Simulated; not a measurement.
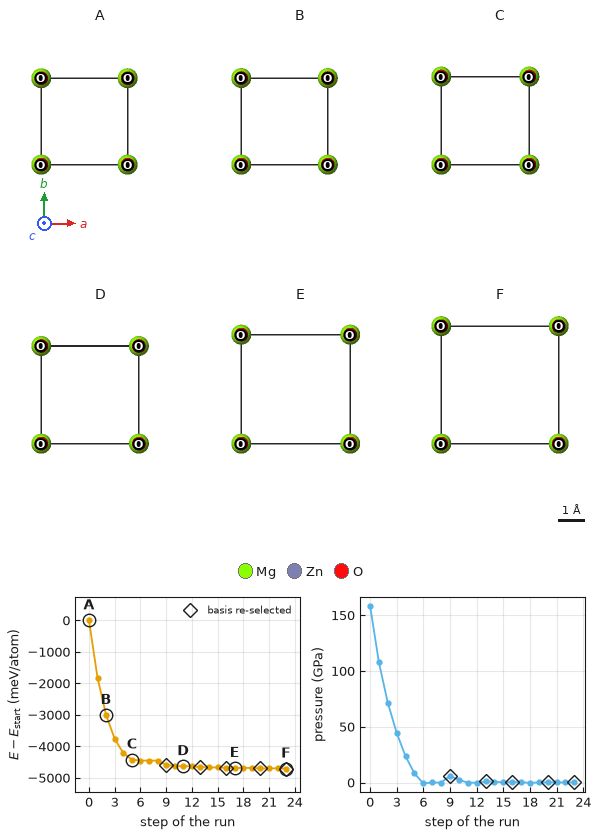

Frames of a relaxation of crystalline MgZnO₂ (a generated structure, set up in P4/mmm) (coarse preliminary run), marked on the history of the run. Style: ball-and-stick. Shown: the cell of the calculation, along the c axis.

Level of theory: DFT PBE, scalar-relativistic, plane waves, PAW.

The input:
```yaml
crystal:
  lattice:
    - [3.33400711, 0.0, 0.0]
    - [0.0, 3.33400711, 0.0]
    - [0.0, 0.0, 5.3933661]
  atoms:
    - { symbol: Mg, position: [0.0, 0.0, 0.0] }
    - { symbol: Zn, position: [0.0, 0.0, 0.5] }
    - { symbol: O, position: [0.0, 0.0, 0.25405969] }
    - { symbol: O, position: [0.0, 0.0, 0.74594031] }
basis:
  ecutwfc: 420
kpoints:
  mp_grid: { grid: [6, 6, 4] }
hamiltonian:
  xc: pbe
scf:
  occupations: { method: gaussian, width: 0.1 }
  lower_state_search: "off"
output:
  forces: true
  stress: true
  eigenvalues: true
relax:
  adjacent_minimum: "off"
  f_tol: 0.04
  max_steps: 70
  cell: { stress_tol: 0.4 }
```

Run as
```bash
dft run input.yaml --threads 1 --pin off --max-ram 2560MiB --backend cpu --events-out ev --progress --plain --runs-dir out
```

> Describe the path.

Over 18 accepted moves (23 points after the start) the energy falls by 4705 meV per atom. Largest force component: 11 eV/Å at the start, 0.0084 eV/Å at the end. The pressure goes from 158.68 to 0.20 GPa. At 5 points the geometry stayed and the basis and grid were re-selected for the new cell (energy shift of 136 meV per atom at most each time). The largest moves relative to the cell, 0.004 Å, are those of O3 and O4. O4 goes along +c. Zn and Mg stay in place. The drawn cell changes as follows: a = b 3.334 → 4.533 Å (+36.0 %), c 5.393 → 7.042 Å (+30.6 %); the volume changes by +141.4 %. Some distances before and after: Mg1–O3 1.370 → 1.785 Å, Zn2–O3 1.326 → 1.736 Å. The space group stays P4/mmm (No. 123). The run took 82 s on 1 thread of Arm Neoverse V2, on a shared host, peak memory 0.42 GiB. Energy changes below include the shifts from bases selected anew. From step 0 to 2: O atoms move most (0.02 Å), volume +10.2 %, energy −3003 meV per atom. From step 2 to 5: volume +17.6 %, energy −1415 meV per atom. From step 5 to 11: volume +28.5 %, energy −212 meV per atom. From step 11 to 17: volume +24.7 %, energy −57.5 meV per atom. From step 17 to 23: volume +16.3 %, energy −17.8 meV per atom.
